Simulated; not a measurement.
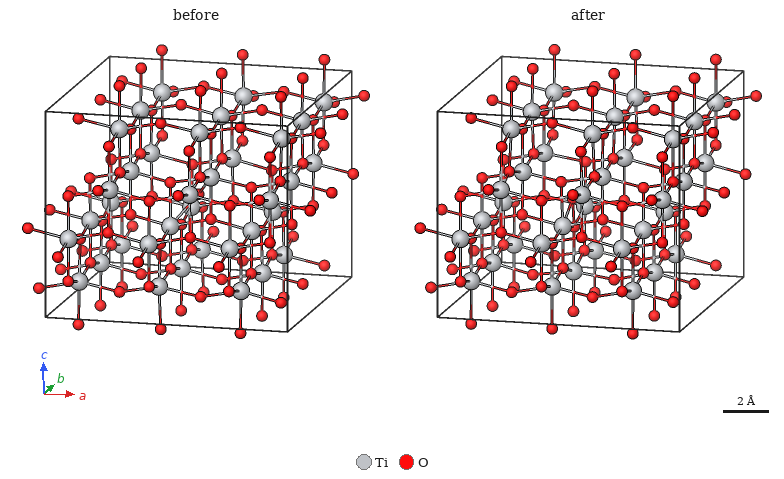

The structure of a defect cell of composition Ti36O73 before (left) and after (right) a relaxation, at one scale.

A ball-and-stick model of the cell of the calculation (origin shifted), seen slightly off an axis.

Level of theory: DFT, PBEsol, PAW, plane waves. Set-up: plane-wave cutoff 420 eV; k-point mesh 1 × 1 × 1; mesh shifted by (0.25, 0.25, 0.25); no spin polarisation; atoms relaxed in a fixed cell; force threshold 0.03 eV/Å; at most 80 steps.

Describe what moved and what it gained.

Answer. Over 15 geometry steps the energy falls by 4.830 eV per cell of the calculation. Largest force component: 3.1 eV/Å at the start, 0.02 eV/Å at the end. An O atom moves most: 0.98 Å along [−3 1 −1]. Largest moves by element: O 0.98 Å, Ti 0.16 Å. The cell stays as it was. Some distances before and after: O–Ti 2.117 → 2.973 Å, O–O 1.850 → 1.408 Å, O–Ti 2.725 → 2.343 Å, Ti–Ti 3.073 → 3.272 Å. Near contacts open, among them: O–Ti (2.12 → 2.97 Å). Bond angles that change, for instance: O–Ti–O 155.4° → 147.3°, O–Ti–O 155.9° → 163.7°, O–Ti–O 78.1° → 70.6°.

Time and hardware: the PBEsol relaxation behind this (109 atoms in its input) needed 16 s (wall time) on one NVIDIA GB200 GPU, with 8 threads of Arm Neoverse V2. The host was shared, and the program was a development build.
